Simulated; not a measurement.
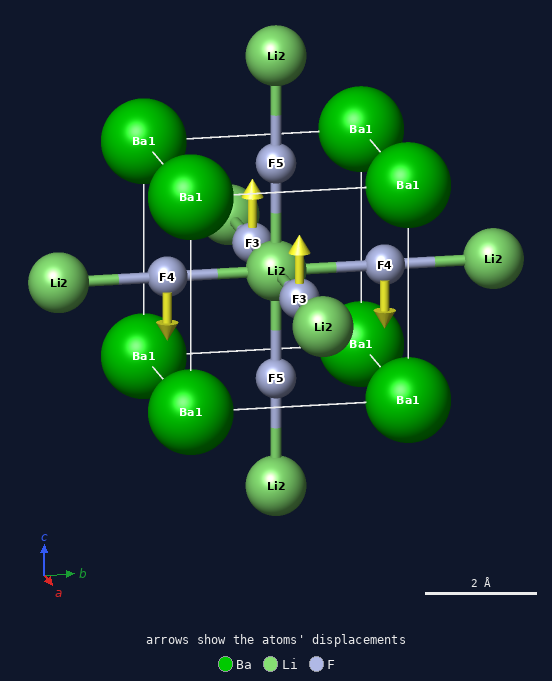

One vibrational mode of crystalline BaLiF$_{3}$ (a generated structure) at the zone centre. Displacements are drawn as yellow arrows; their common scale and sign are arbitrary. A ball-and-stick model of the cell of the calculation, seen slightly off an axis. Only the shorter bonds are drawn.

The calculation used DFT PBE, scalar-relativistic, plane waves, PAW. Settings: plane-wave cutoff 420 eV; k-point mesh 6 × 6 × 6; occupations fixed; no spin polarisation.

Frequencies are those without the non-analytic (LO–TO) term.

### Give the symmetry, activity and frequency of this mode.

This is the T₂u mode (triply degenerate; one member of the set is drawn) at 20.8 meV, optical level 2 of 4, counted from below, silent by symmetry (neither infrared- nor Raman-active). The Ba and Li atoms stay at rest; atoms of one kind move against one another, with no net shift of their sublattice.

Cost: the PBE phonon run behind this needed 4.1 min of wall time on one thread of Arm Neoverse V2, with a peak memory of 0.76 GiB. The host was shared with other jobs. The program was a development build.
